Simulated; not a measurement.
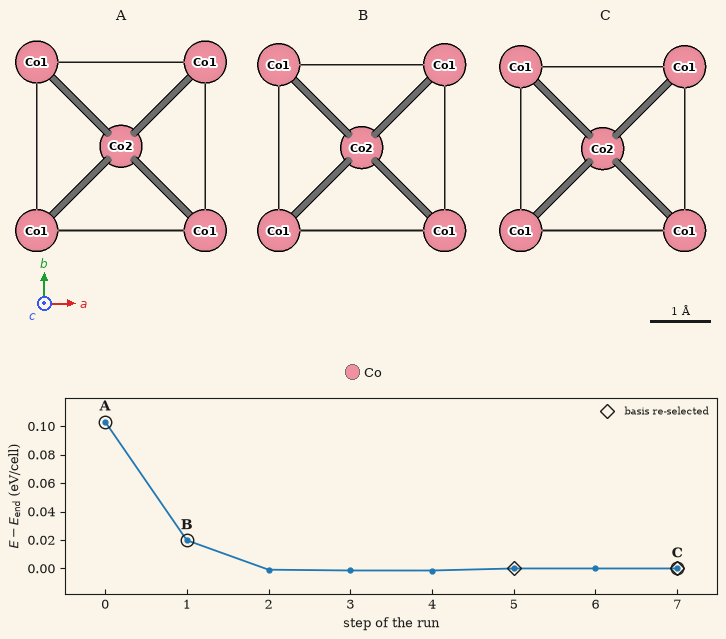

Frames of a relaxation of a crystal of Co (a generated structure, set up in Im-3m), marked on the history of the run. A ball-and-stick model of the cell of the calculation, seen along the c axis.

Phase: bcc.

These are results of DFT, PBEsol, plane waves (420 eV) with PAW, scalar-relativistic, not measurements. Set-up: plane-wave cutoff 420 eV; k-point mesh 11 × 11 × 11; occupations fermi dirac; smearing width 0.05 eV; collinear spin; cell and atoms relaxed; force threshold 0.01 eV/Å; at most 60 steps.

What happens along the run?

Answer. No atom moves by more than 0.005 Å relative to the cell. The drawn cell changes as follows: a = b = c 2.808 → 2.731 Å (−2.7 %); the volume changes by −8.0 %. Among the contacts that change: Co1–Co2 2.432 → 2.365 Å. The space group stays Im-3m (No. 229). After 5 accepted moves (7 points after the start) the energy has fallen by 0.103 eV per cell of the calculation. All forces vanish by symmetry, so only the cell relaxes. The pressure goes from −17.14 to 0.00 GPa. The SCF was repeated twice at an unchanged geometry on a basis and grid sized afresh for the cell, which shifted the energy by 1.4 meV per cell of the calculation at most. The program noted that a PAW file was made for another functional than the run's. The run may lie on a higher electronic state than the lowest, so the end point isn't shown to be the ground-state structure. Energy changes below include the shifts from bases selected anew. From step 0 to 1: volume −4.6 %, energy −83.4 meV per cell of the calculation. From step 1 to 7: volume −3.6 %, energy −19.8 meV per cell of the calculation.

Timing: the PBEsol relaxation behind this (2 atoms in its input) took 9.6 s of wall time on 2 threads of Arm Neoverse V2. The host was shared with other jobs. The program was a development build.
